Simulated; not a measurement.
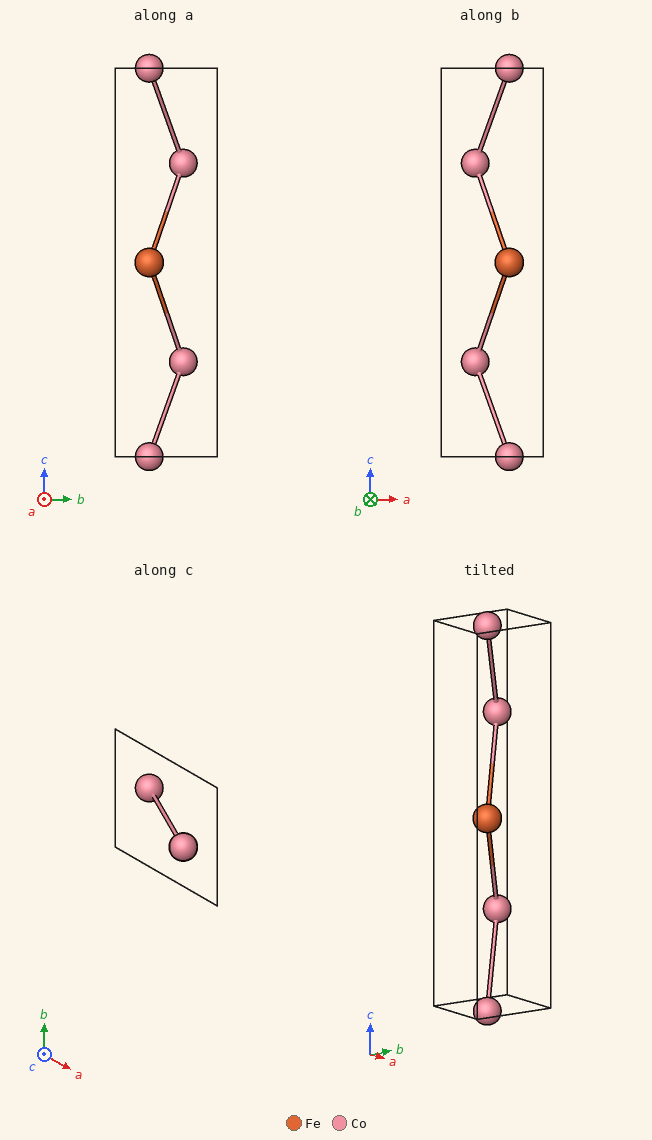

We look at a ball-and-stick model of the crystal along the a axis, along the b axis, along the c axis and slightly off an axis. One conventional unit cell is framed, with atoms on its boundary repeated.

Lattice parameters: a = 2.496 Å, b = 2.496 Å, c = 8.217 Å, α = 90.00°, β = 90.00°, γ = 120.00°.

Q: Reconstruct the structure as a table of Wyckoff sites, with free fractional coordinates to two decimals.

A: Space group P-6m2 (No. 187).
| atom | site | x | y | z |
| --- | --- | --- | --- | --- |
| Fe | 1f | 0.6667 | 0.3333 | 0.50 |
| Co | 1e | 0.6667 | 0.3333 | 0.00 |
| Co | 2h | 0.3333 | 0.6667 | 0.76 |

The structure was taken from a structure type filled with these elements by a generator (whether the compound takes this form wasn't checked). Earlier steps of the study, as a rule a relaxation of our own, may have changed the cell and positions, so they can lie some per cent off the listed ones. An electronic-structure calculation with the program was run on it.

Cost: the run behind this (4 atoms in its input, 2 SCF iterations) needed 33 s of wall time on 4 threads of Intel Xeon 6975P-C (Granite Rapids), with a peak memory of 0.97 GiB. The host was shared, and the program was a development build.
